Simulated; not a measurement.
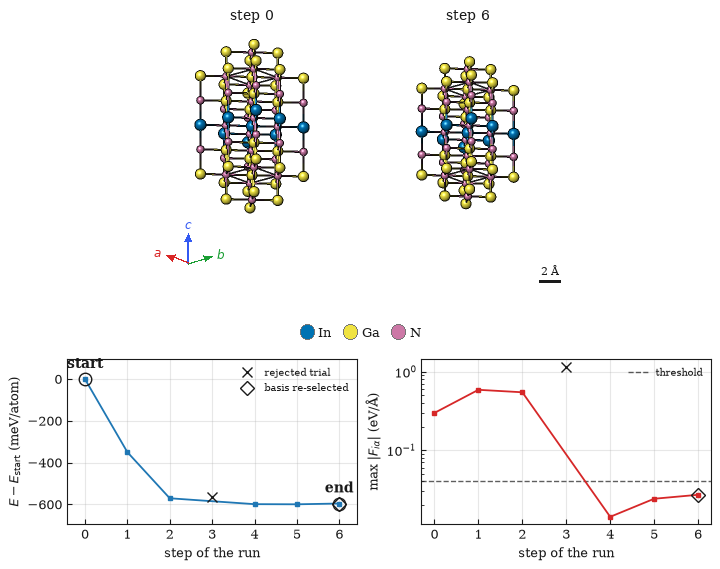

First and last geometry of a relaxation of crystalline InGa₃N₄ (a generated structure, set up in P4/mmm) (coarse preliminary run), with the history of the run. A ball-and-stick model of the cell of the calculation, seen from a free direction.

The calculation used DFT PBE, scalar-relativistic, plane waves, PAW. (plane-wave cutoff 420 eV; k-point mesh 6 × 6 × 2; occupations gaussian; smearing width 0.1 eV; no spin polarisation; cell and atoms relaxed; force threshold 0.04 eV/Å; at most 70 steps)

**What do the curves and the structures tell?**

It converged. The energy falls by 595 meV per atom in 4 accepted moves (6 points after the start). Largest force component: 0.3 eV/Å at the start, 0.027 eV/Å at the end. The pressure goes from −27.29 to −0.22 GPa. The line search rejected the trial step at point 3 of the run, counted from 0. At 1 point the geometry stayed and the basis and grid were re-selected for the new cell (energy shift of 3.7 meV per atom at most each time). The largest moves relative to the cell, 0.14 Å, are those of N atoms. Largest moves by element: N 0.14 Å, Ga 0.13 Å. In stays in place. The volume changes by −29.9 %, with a = b 3.510 → 3.128 Å (−10.9 %), c 9.927 → 8.763 Å (−11.7 %). Some distances before and after: Ga–N 2.482 → 2.055 Å, In–N 2.482 → 2.212 Å, Ga–N 2.482 → 2.212 Å, Ga–N 2.482 → 2.321 Å. The space group stays P4/mmm (No. 123). The run took 51 s on 1 thread of Intel(R) Xeon(R) Platinum 8259CL CPU @ 2.50GHz (Skylake/Cascade Lake), on a shared host, peak memory 0.5 GiB.
